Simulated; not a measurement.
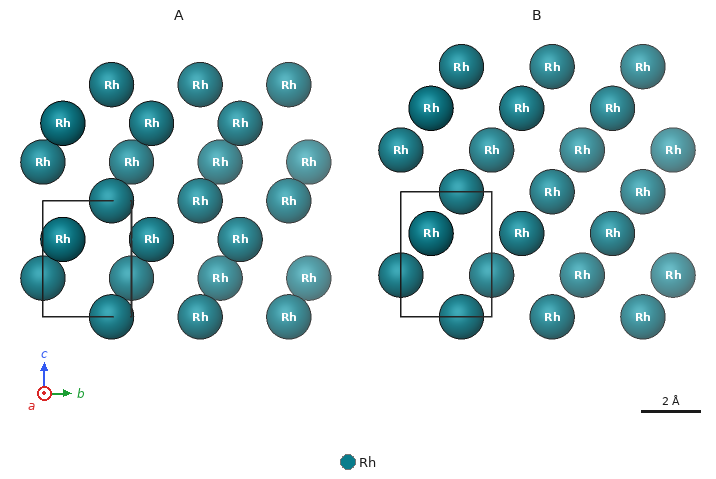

Two geometries of crystalline Rh (built on the trigonal selenium_152 type) (coarse preliminary run), drawn at one scale. One is the start of a relaxation, the other its converged end. Style: spheres-only. Shown: the cell of the calculation, repeated 1 × 3 × 2 with one cell outlined, along the a axis.

The calculation used DFT r2SCAN, scalar-relativistic, plane waves, PAW. Settings: plane-wave cutoff 500 eV; k-point mesh 6 × 6 × 4; occupations gaussian; smearing width 0.1 eV; no spin polarisation; cell and atoms relaxed; force threshold 0.04 eV/Å; at most 70 steps.

### Which of the two is the end point?

Structure B is the relaxed one. Case: trigonal selenium type (P3_121, No. 152). The largest moves relative to the cell, 0.38 Å, are those of Rh atoms. The volume changes by +12.9 %, with a = b 3.501 → 3.584 Å (+2.4 %), c 3.972 → 4.280 Å (+7.7 %). Among the contacts that change: Rh–Rh 1.903 → 2.509 Å, Rh–Rh 2.755 → 2.516 Å. Among the angles between lasting bonds that change: Rh–Rh–Rh 156.3° → 179.8°, Rh–Rh–Rh 65.5° → 88.9°, Rh–Rh–Rh 161.2° → 179.9°. The space group (tolerance 0.01 Å) goes from P3_121 (No. 152) to R-3m (No. 166). The energy falls by 9.006 eV per cell of the calculation in 5 accepted moves (6 points after the start). Largest force component: 21 eV/Å at the start, 0.028 eV/Å at the end. Pressure: 133.77 GPa at the start and −0.14 GPa at the end. The SCF was repeated once at an unchanged geometry on a basis and grid sized afresh for the cell, which shifted the energy by 2.1 meV per cell of the calculation at most.

Limits of the set-up: the k-point mesh may be coarse for a cell with partly filled bands.

Run time: the r2SCAN cell relaxation behind this (3 atoms in its input) took 94 s of wall time on one thread (processor not recorded). The program was a development build.
